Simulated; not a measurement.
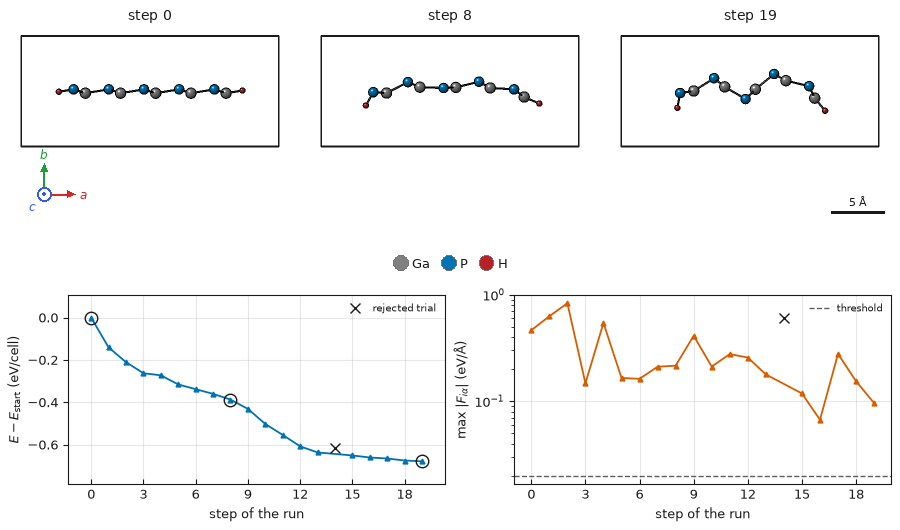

Frames of a relaxation of a wire of composition Ga₅P₅H₂, marked on the history of the run. The picture is a ball-and-stick view of the 2 repeat of the cell, with the vacuum cut short, seen along the c axis.

Case: zigzag ribbon, 5 formula units a period, edges capped with H, edge spins parallel.

Method: DFT PBEsol, scalar-relativistic, plane waves, PAW. (plane-wave cutoff 420 eV; k-point mesh 1 × 1 × 14; occupations gaussian; smearing width 0.05 eV; collinear spin; cell relaxed at fixed a, b, alpha, beta, gamma; force threshold 0.02 eV/Å; at most 45 steps)

Q: Describe the path.

A: The run was cut off at its time limit before the relaxation converged, so the last structure is only a point on the way. The energy falls by 0.678 eV per cell of the calculation in 18 accepted moves (19 points after the start). Largest force component: 0.46 eV/Å at the start, 0.096 eV/Å at the end. The line search rejected the trial step at point 14 of the run, counted from 0. An H atom moves most relative to the centre of the atoms: 2.53 Å. Largest moves by element: H 2.53 Å, P 1.54 Å, Ga 1.28 Å. Along the periodic axis the drawn cell goes c 7.716 → 7.558 Å (−2.1 %). Near-neighbour distances that change, for instance: Ga–P 2.257 → 2.303 Å, Ga–P 2.257 → 2.279 Å, Ga–H 1.570 → 1.555 Å, H–P 1.420 → 1.435 Å. Bond angles that change, for instance: Ga–P–Ga 117.5° → 98.4°, Ga–P–Ga 117.5° → 100.5°, Ga–P–H 117.5° → 100.6°. The program noted that the starting moments weren't kept. From step 0 to 8: an H atom moves most (1.46 Å), energy −0.387 eV per cell of the calculation. From step 8 to 19: an H atom moves most (1.51 Å), energy −0.292 eV per cell of the calculation.

Run time: the PBEsol cell relaxation behind this (12 atoms in its input) was stopped at its time limit after 42 min of wall time on 4 threads of Intel Xeon at 2.5 GHz (Skylake/Cascade Lake), with a peak memory of 2.1 GiB. Command: `dft run input.yaml --threads 4 --pin off --max-ram 11264MiB --backend cpu --events-out ev --progress --plain --runs-dir out`. The host was shared with other jobs. The program was a development build.
